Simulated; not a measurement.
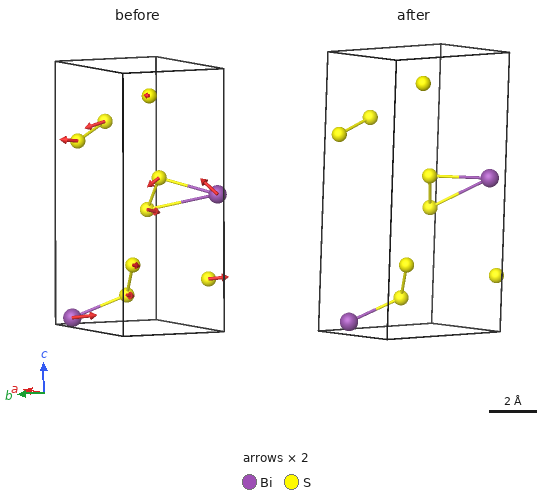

The structure of solid BiS₄ (a generated structure, set up in P1) (coarse preliminary run) before (left) and after (right) a relaxation, at one scale. The red arrows give the displacements (the part carried along by the change of the cell is left out), 2 times their true length.

A ball-and-stick model of the cell of the calculation, seen from a free direction.

Computed with an electronic-structure code, DFT PBE, scalar-relativistic, plane waves, PAW.

Input file:
```yaml
crystal:
  lattice:
    - [4.9004549609, 0.0, 0.0]
    - [0.180044812, 5.2779929209, 0.0]
    - [0.6026872179, -0.0026926577, 11.3450515213]
  atoms:
    - { symbol: Bi, position: [0.8433344909, 0.9386473908, 0.0311014814] }
    - { symbol: Bi, position: [0.0815834673, 0.0083121805, 0.5187939367] }
    - { symbol: S, position: [0.8815143998, 0.5859074577, 0.769748586] }
    - { symbol: S, position: [0.6833669829, 0.3005286499, 0.4384789213] }
    - { symbol: S, position: [0.3909742028, 0.3796376262, 0.5739885684] }
    - { symbol: S, position: [0.2078817085, 0.0135269829, 0.1913989782] }
    - { symbol: S, position: [0.1600387809, 0.6314769611, 0.9004670667] }
    - { symbol: S, position: [0.3494267351, 0.669711921, 0.2495359355] }
    - { symbol: S, position: [0.7625352307, 0.9370561507, 0.7066607326] }
    - { symbol: S, position: [0.6393440013, 0.5351946791, 0.1198257934] }
basis:
  ecutwfc: 420
kpoints:
  mp_grid: { grid: [4, 4, 2] }
hamiltonian:
  xc: pbe
scf:
  occupations: { method: gaussian, width: 0.1 }
  lower_state_search: "off"
output:
  forces: true
  stress: true
  eigenvalues: true
relax:
  adjacent_minimum: "off"
  f_tol: 0.04
  max_steps: 70
  cell: { stress_tol: 0.4 }
```

Command:
```bash
dft run input.yaml --threads 1 --pin off --max-ram 2560MiB --backend cpu --events-out ev --progress --plain --runs-dir out
```

Summarise the run.

Answer. The atom that moves furthest relative to the cell is Bi1 (0.58 Å roughly along [−2 −1 0]). Largest moves by element: Bi 0.58 Å, S 0.49 Å. The volume changes by +3.1 %, with a 4.900 → 4.483 Å (−8.5 %), b 5.281 → 5.685 Å (+7.6 %), c 11.361 → 12.074 Å (+6.3 %), α 89.9° → 92.9°, β 87.0° → 89.7°, γ 88.0° → 79.8°. Near-neighbour distances that change, for instance: Bi2–S4 3.454 → 3.134 Å, Bi1–S6 3.534 → 3.253 Å, Bi2–S9 2.612 → 2.673 Å, Bi1–S6 (another image) 2.657 → 2.688 Å. Bond angles that change, for instance: Bi2–S5–S4 94.0° → 82.8°, S5–Bi2–S9 105.0° → 114.1°, Bi2–S4–S5 109.6° → 101.2°. The space group stays P1 (No. 1). The energy falls by 67.4 meV per cell of the calculation in 15 accepted moves (19 points after the start). Largest force component: 0.028 eV/Å at the start, 0.032 eV/Å at the end. Pressure: 0.26 GPa at the start and 0.06 GPa at the end. The line search rejected the trial steps at points 8, 14, 16 of the run, counted from 0. At 1 point the geometry stayed and the basis and grid were re-selected for the new cell (energy shift of 5.1 meV per cell of the calculation at most each time). Cost: 9.2 min on 1 thread of Arm Neoverse V1, with other jobs on the host, peak memory 0.54 GiB.
